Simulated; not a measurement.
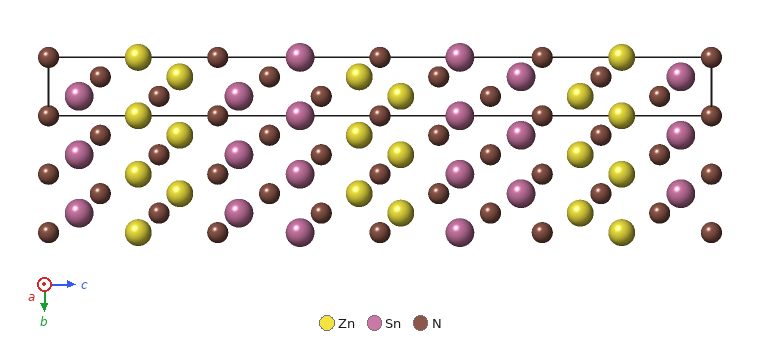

The picture looks along a close-packed row of the hexagonal mesh; c points to the right. Every atom sits on one of the three columns of the mesh; call them A, B, C in the order in which they first turn up. The sequence starts with the first layer at or above the cell's origin.

The compound is ZnSnN2 (space group R-3m, No. 166), taken as coordinates from a relaxation with DFT, r2SCAN, plane waves, PAW; the starting structure was generated, so it need not be a known form of this composition.

Give the sequence of layers in one repeat, with element and column.

Answer. N(A) – Sn(B) – N(C) – Zn(A) – N(B) – Zn(C) – N(A) – Sn(B) – N(C) – Sn(A) – N(B) – Zn(C) – N(A) – Zn(B) – N(C) – Sn(A) – N(B) – Sn(C) – N(A) – Zn(B) – N(C) – Zn(A) – N(B) – Sn(C) (24 layers in 31.59 Å).

The r2SCAN relaxation behind this (8 atoms in its input) took 2.2 min of wall time on 2 threads (processor not recorded). The program was a development build.
